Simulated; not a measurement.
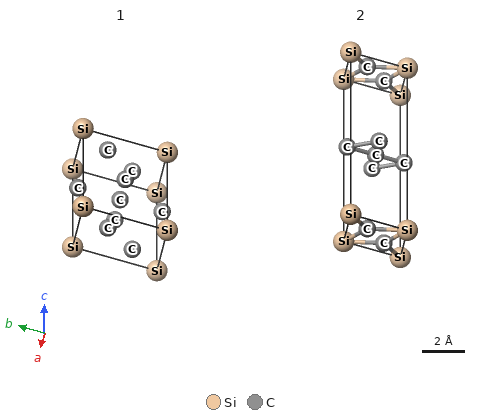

Two geometries of crystalline SiC5 (a generated structure, set up in P6/mmm) (coarse preliminary run), drawn at one scale. One is the start of a relaxation, the other its converged end. Style: ball-and-stick. Shown: the cell of the calculation, from a free direction.

Level of theory: DFT PBE, scalar-relativistic, plane waves, PAW. Set-up: plane-wave cutoff 420 eV; k-point mesh 6 × 6 × 4; occupations gaussian; smearing width 0.1 eV; no spin polarisation; cell and atoms relaxed; force threshold 0.04 eV/Å; at most 70 steps.

> Which of the two is the end point?

Structure 2 is the relaxed one. The atoms keep their places relative to the cell (all moves are under 0.005 Å). The drawn cell changes as follows: a = b 4.959 → 3.334 Å (−32.8 %), c 4.041 → 8.405 Å (+108.0 %); the volume changes by −6.0 %. Some distances before and after: C–C 2.863 → 1.925 Å, C–Si 2.863 → 1.925 Å, C–C 2.479 → 1.667 Å. New near contacts form: C–C (2.48 → 1.67 Å), C–Si (2.86 → 1.92 Å). The space group stays P6/mmm (No. 191). After 32 accepted moves (37 points after the start) the energy has fallen by 10.346 eV per cell of the calculation. All forces vanish by symmetry, so only the cell relaxes. Pressure: −24.62 GPa at the start and −0.06 GPa at the end. The SCF was repeated 5 times at an unchanged geometry on a basis and grid sized afresh for the cell, which shifted the energy by 0.452 eV per cell of the calculation at most.

Limits of the set-up: the k-point mesh may be coarse for a cell with partly filled bands.

Run time: the PBE cell relaxation behind this (6 atoms in its input) needed 96 s on one thread of Intel Xeon at 2.7 GHz, with a peak memory of 0.38 GiB. Command: `dft run input.yaml --threads 1 --pin off --max-ram 2560MiB --backend cpu --events-out ev --progress --plain --runs-dir out`. The host was shared, and the program was a development build.
